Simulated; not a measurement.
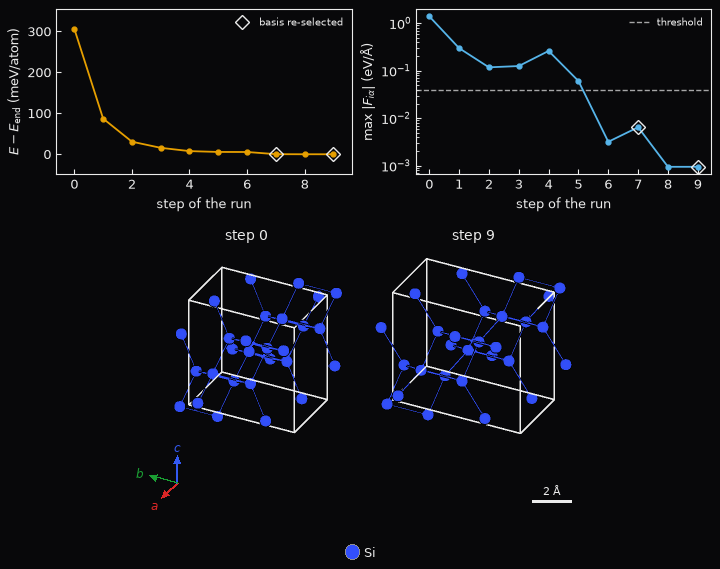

First and last geometry of a relaxation of solid Si (a generated structure, set up in Imma) (coarse preliminary run), with the history of the run. A ball-and-stick model of the conventional cell (2 times the calculation's cell), seen from a free direction. Lengths and directions refer to the drawn axes.

All numbers below come from DFT PBE, scalar-relativistic, plane waves, PAW. Settings: plane-wave cutoff 420 eV; k-point mesh 6 × 6 × 6; occupations gaussian; smearing width 0.1 eV; no spin polarisation; cell and atoms relaxed; force threshold 0.04 eV/Å; at most 70 steps.

Read the history and describe the run.

It converged. Over 7 accepted moves (9 points after the start) the energy falls by 306 meV per atom. Largest force component: 1.4 eV/Å at the start, 0.00095 eV/Å at the end. The pressure goes from 23.16 to −0.04 GPa. The SCF was repeated twice at an unchanged geometry on a basis and grid sized afresh for the cell, which shifted the energy by 5.3 meV per atom at most. The largest moves relative to the cell, 0.16 Å, are those of Si atoms. Cell: a 3.793 → 3.898 Å (+2.8 %), b 6.210 → 7.523 Å (+21.1 %), c 6.376 → 6.540 Å (+2.6 %). Volume +27.7 %. Among the contacts that change: Si–Si 2.222 → 2.413 Å, Si–Si 2.220 → 2.373 Å, Si–Si 2.218 → 2.343 Å. Among the angles between lasting bonds that change: Si–Si–Si 113.5° → 125.1°, Si–Si–Si 117.4° → 110.4°. The space group stays Imma (No. 74).

| step | E − E(0), meV/atom | largest force component, eV/Å | pressure, GPa | volume, Å³/atom | note |
| --- | --- | --- | --- | --- | --- |
| 0 | 0.00 | 1.4025 | 23.16 | 18.775 |  |
| 1 | -219.28 | 0.2997 | 8.28 | 21.020 |  |
| 2 | -275.70 | 0.1181 | 2.26 | 22.653 |  |
| 3 | -290.71 | 0.1256 | 1.49 | 23.170 |  |
| 4 | -298.74 | 0.2611 | 0.12 | 23.909 |  |
| 5 | -300.78 | 0.0608 | 0.04 | 23.852 |  |
| 6 | -300.89 | 0.0032 | 0.01 | 23.868 |  |
| 7 | -306.22 | 0.0065 | 0.20 | 23.868 | same geometry, new basis |
| 8 | -306.41 | 0.0009 | -0.04 | 23.973 |  |
| 9 | -306.42 | 0.0009 | -0.04 | 23.973 | same geometry, new basis |

Timing: the PBE cell relaxation behind this (4 atoms in its input) took 33 s of wall time on one thread of Arm Neoverse V1, with a peak memory of 0.36 GiB. The command was `dft run input.yaml --threads 1 --pin off --max-ram 2560MiB --backend cpu --events-out ev --progress --plain --runs-dir out`. The host was shared, so the time is rough. The program was a development build.
